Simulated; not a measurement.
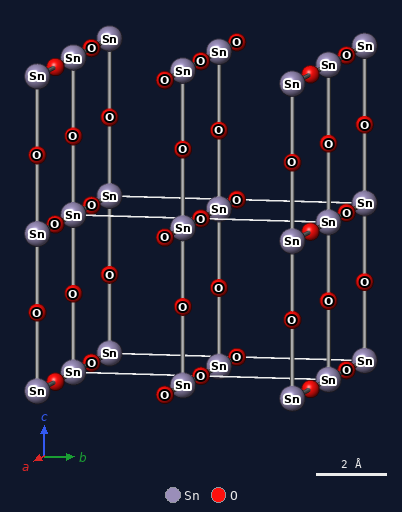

This is the input geometry for a relaxation of solid SnO$_{2}$ (a generated structure, set up in Cmmm) (coarse preliminary run). A ball-and-stick model of the conventional cell (2 times the calculation's cell), repeated 2 × 1 × 2 with one cell outlined, seen slightly off an axis. Lengths and directions refer to the drawn axes.

All numbers below come from DFT PBE+D3(BJ), scalar-relativistic, plane waves, PAW.

Input
```yaml
crystal:
  lattice:
    - [2.28793102, -3.78, 0.0]
    - [2.28793102, 3.78, 0.0]
    - [0.0, 0.0, 4.57586204]
  atoms:
    - { symbol: Sn, position: [0.0, 0.0, 0.0] }
    - { symbol: O, position: [0.0, 0.0, 0.5] }
    - { symbol: O, position: [0.5, 0.5, 0.0] }
basis:
  ecutwfc: 420
kpoints:
  mp_grid: { grid: [4, 4, 4] }
hamiltonian:
  xc: pbe
  dispersion: d3bj
scf:
  occupations: { method: gaussian, width: 0.1 }
  lower_state_search: "off"
output:
  forces: true
  stress: true
  eigenvalues: true
relax:
  adjacent_minimum: "off"
  f_tol: 0.04
  max_steps: 70
  cell: { stress_tol: 0.4 }
```

Run as
```bash
dft run input.yaml --threads 1 --pin off --max-ram 2560MiB --backend cpu --events-out ev --progress --plain --runs-dir out
```

Question: Where does the relaxation end?

Answer: Over 13 accepted moves (16 points after the start) the energy falls by 3.243 eV per cell of the calculation. All forces vanish by symmetry, so only the cell relaxes. Pressure: −14.64 GPa at the start and −0.06 GPa at the end. The line search rejected the trial step at point 12 of the run, counted from 0. At 2 points the geometry stayed and the basis and grid were re-selected for the new cell (energy shift of 17.9 meV per cell of the calculation at most each time). No atom moves by more than 0.005 Å relative to the cell. The drawn cell changes as follows: a 4.576 → 4.458 Å (−2.6 %), b 7.560 → 4.458 Å (−41.0 %), c 4.576 → 3.842 Å (−16.0 %); the volume changes by −51.8 %. Among the contacts that change: Sn1–O3 3.780 → 2.229 Å, Sn1–O2 2.288 → 1.921 Å, Sn1–O3 (another image) 2.288 → 2.229 Å. New near contacts form: Sn1–O3 (3.78 → 2.23 Å). The space group (tolerance 0.01 Å) goes from Cmmm (No. 65) to P4/mmm (No. 123).

Step by step:

| step | E − E(0), meV/atom | pressure, GPa | volume, Å³/atom | note |
| --- | --- | --- | --- | --- |
| 0 | 0.00 | -14.64 | 26.383 |  |
| 1 | -320.79 | -15.13 | 23.796 |  |
| 2 | -592.01 | -11.55 | 21.455 |  |
| 3 | -719.18 | 0.19 | 18.985 |  |
| 4 | -741.62 | -1.28 | 18.209 |  |
| 5 | -770.18 | -1.65 | 17.311 |  |
| 6 | -810.38 | -1.88 | 16.339 |  |
| 7 | -862.92 | -2.97 | 15.424 |  |
| 8 | -927.31 | -2.42 | 14.485 |  |
| 9 | -995.75 | -0.88 | 13.591 |  |
| 10 | -1056.25 | 1.42 | 12.863 |  |
| 11 | -1080.08 | 1.57 | 12.539 |  |
| 12 | -1026.29 | 3.65 | 12.978 | rejected |
| 13 | -1086.85 | 0.10 | 12.755 |  |
| 14 | -1080.90 | -0.43 | 12.755 | same geometry, new basis |
| 15 | -1081.10 | -0.04 | 12.725 |  |
| 16 | -1080.91 | -0.06 | 12.725 | same geometry, new basis |

Final geometry:

```xyz
3
Lattice="2.2290 -2.2290 0.0000 2.2290 2.2290 0.0000 0.0000 0.0000 3.8418" Properties=species:S:1:pos:R:3 pbc="T T T"
Sn    2.2290   -2.2290    0.0000
O     2.2290   -2.2290    1.9209
O     2.2290    0.0000    0.0000
```

The end point in the same view:

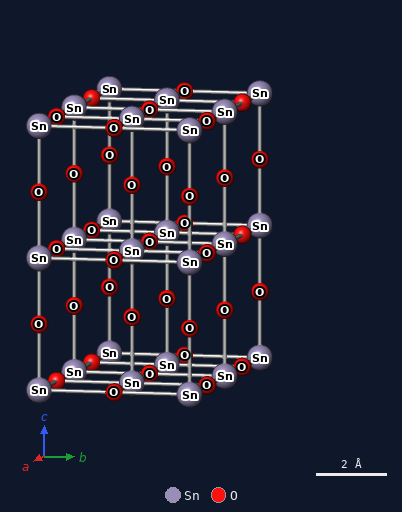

Time and hardware: the PBE+D3(BJ) cell relaxation behind this (3 atoms in its input) took 36 s of wall time on one thread of Arm Neoverse V1, with a peak memory of 0.33 GiB. The host was shared with other jobs. The program was a development build.
